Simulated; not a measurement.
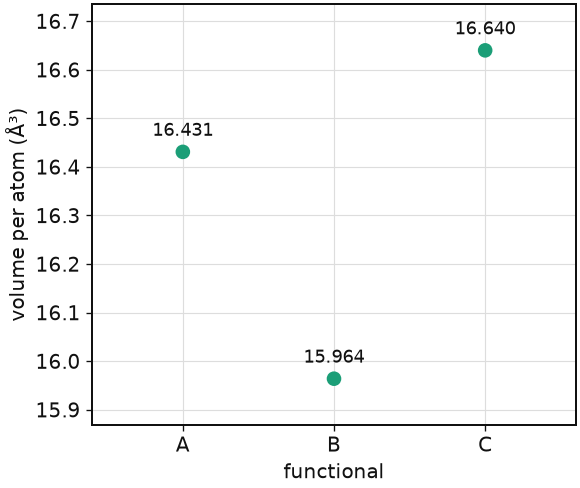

The picture above shows the volume per atom by functional for La₂O₃. The labels are replaced by letters. In alphabetical order the cases are: PBE; PBEsol; r2SCAN.

Calculation: relaxed lattice of one prototype by several density functionals, zero stress, symmetry kept, spin-unpolarised plane waves.

| setting | value |
| --- | --- |
| prototype | A-type host |
| atoms in cell | 5 |
| periodic directions | 3 |

> Which letter stands for which functional?

A: r2SCAN (16.4 Å³); B: PBEsol (16.0 Å³); C: PBE (16.6 Å³).

Timing: 3 timed runs behind this (inputs of 5 atoms) needed 10 to 26 s of wall time each, on 2 threads of AMD EPYC 7R13 (Zen 3). The machines were shared, and the program was a development build.
